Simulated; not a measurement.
V (space group P6/mmm, No. 191): the geometry relaxed with the program, DFT r2SCAN, scalar-relativistic, plane waves, PAW; the starting structure was generated, so it need not be a known form of this composition.

```yaml
crystal:
  lattice:
    - [4.18222, 0.00000, 0.00000]
    - [-2.09111, 3.62191, 0.00000]
    - [0.00000, 0.00000, 2.40857]
  atoms:
    - { symbol: V, position: [0.33333, 0.66667, 0.00000] }
    - { symbol: V, position: [0.66667, 0.33333, 0.00000] }
```

Bonds are taken as V–V below 2.7 Å. Atoms with one bond or none are removed and atoms with two bonds are replaced by edges, until no such atom is left.

Derive the underlying net.

The result is a uninodal 5-connected, three-periodic net: V is a 5-connected node. It is the bnn net, known from eclipsed honeycomb layers linked along c. It is a single net, without interpenetration.

```csv
node,links,point symbol,coordination sequence
V,5,4⁶·6⁴,5 14 29 50 77 110 149 194 245 302
```

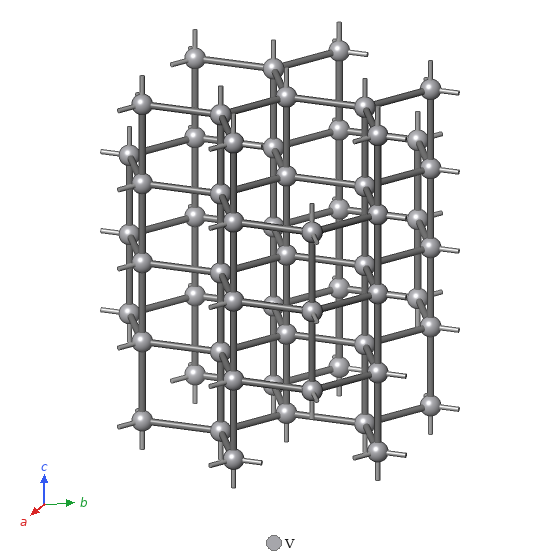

Nodes are coloured by element. Short stubs are edges that leave the cut-out.

Cost: the r2SCAN cell relaxation behind this (2 atoms in its input) took 3.8 min of wall time on one thread (processor not recorded). The program was a development build.
